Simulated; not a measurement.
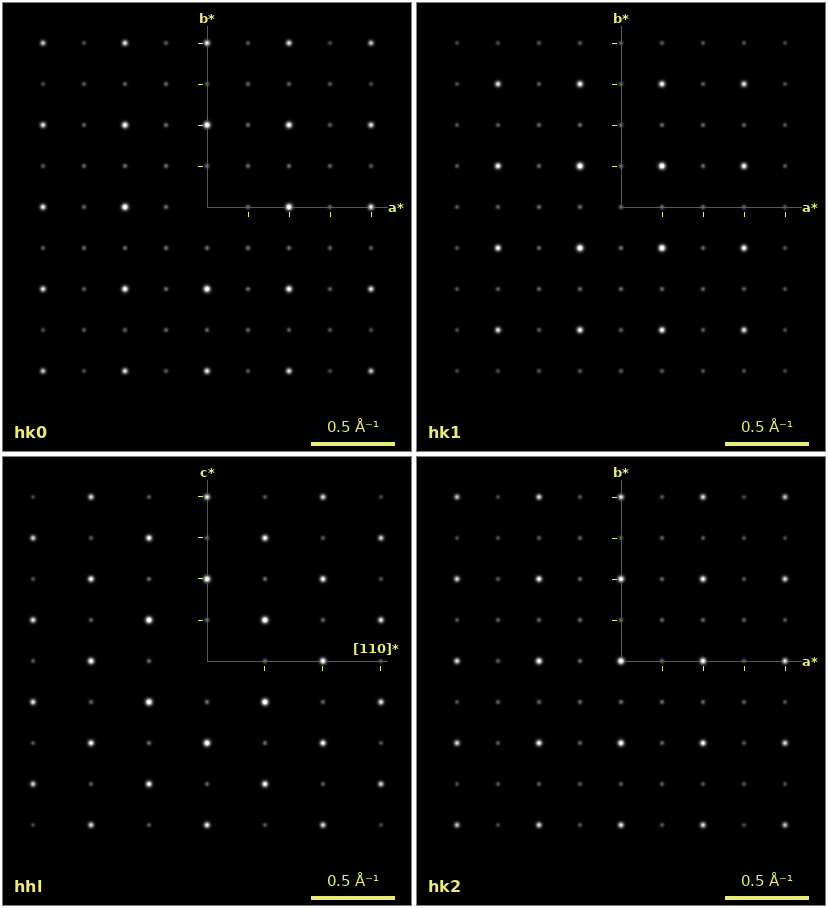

Four undistorted layers of reciprocal space, calculated for a single crystal (X-rays, kinematic |F|², B = 0.5 Å²). Tick marks count the reciprocal lattice steps of the conventional cell along each axis.

Read the reciprocal cell and give the direct cell.

Answer. a* = 0.248, b* = 0.248, c* = 0.248 Å⁻¹; the cell is cubic with a = 4.04 Å.

Which reflection conditions do the layers show?

Answer. Reflections are present only under these conditions. hkl: no condition; hk0: no condition; hhl: no condition; h00: no condition. The lattice is primitive (P).

Which space groups fit?

Answer. The intensities have Laue symmetry m-3m (the hk0 layer shows 4mm, hk1 shows 4mm). With these conditions the candidates are P432 (No. 207), P-43m (No. 215), Pm-3m (No. 221). Diffraction geometry alone does not choose among them; the structure has Pm-3m. The compound is YbPd3. Structure: the input geometry of an electronic-structure calculation (not necessarily at equilibrium).

Cost: the PBEsol single point behind this (4 atoms in its input) took 9.5 s on 4 threads (processor not recorded). Launch command: `dft run input.yaml --threads 4 --pin off --max-ram 4096MiB --backend cpu --events-out ev --progress --plain --runs-dir out`. The program was a development build.
